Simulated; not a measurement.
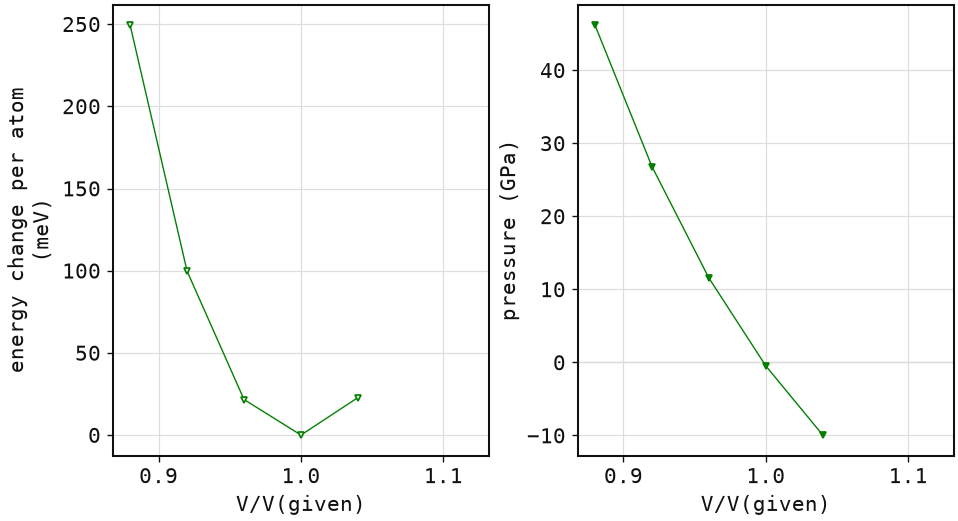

Plotted: energy change per atom and pressure against V/V(given) for Ir, space group Pm-3m (No. 221).

Cell as given: a = 2.553 Å, b = 2.553 Å, c = 2.553 Å, α = 90.00°, β = 90.00°, γ = 90.00°; 1 atom.

Calculation: plane-wave DFT, scalar-relativistic PAW made under PBE with cores redone for the functional, no dispersion; the given relaxed cell is scaled uniformly, energy at zero smearing counts from the unscaled cell, pressure at the given Fermi-Dirac smearing is positive in compression. Level: r2SCAN, spin-polarised. The state reached is without moments.

- wave cutoff: 500 eV
- smearing width: 0.05 eV
- k mesh: 20×20×20

V(given) is 16.64 Å³/atom.

The points at V/V(given) 1.08 and 1.12 are left out of the plot. What values does the calculation give there?

```csv
V/V(given),energy change per atom (meV),pressure (GPa)
1.08,80,-17.35
1.12,165,-23.13
```

Run times: 7 timed runs behind this (r2SCAN equation of state) took 13 to 19 s of wall time each (median 14 s), on 2 threads of Arm Neoverse N1. The hosts were shared, so the times are rough. The program was a development build.
